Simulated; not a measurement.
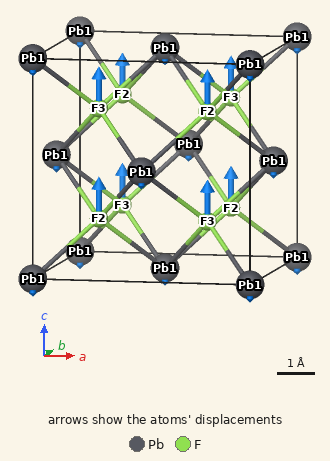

One vibrational mode of crystalline PbF₂ (a generated structure) at a fixed volume at the zone centre. Displacements are drawn as blue arrows; their common scale and sign are arbitrary. A ball-and-stick model of the conventional cell (4 times the calculation's cell), seen slightly off an axis. Lengths and directions refer to the drawn axes.

Theory: DFT PBE, scalar-relativistic, plane waves, PAW. Settings: plane-wave cutoff 420 eV; k-point mesh 6 × 6 × 6; occupations fixed; no spin polarisation.

Frequencies are those without the non-analytic (LO–TO) term.

### What mode is this, and where does it lie in the spectrum?

This is the T₁u mode (triply degenerate; one member of the set is drawn) at 64 cm⁻¹, the lowest optical level, infrared-active by symmetry. The F sublattice moves against the Pb sublattice, along c; the kinetic energy is shared as F 85 %, Pb 15 %. Its infrared intensity is 21 (D/Å)²/amu for the set. The value is the transverse one; the longitudinal partner lies at 294 cm⁻¹.

Timing: the PBE phonon run behind this took 16 s of wall time on one thread (processor not recorded). Launch command: `dft run input.yaml --threads 1 --pin off --max-ram 1228MiB --backend cpu --events-out ev --progress --plain --runs-dir out`. The program was a development build.
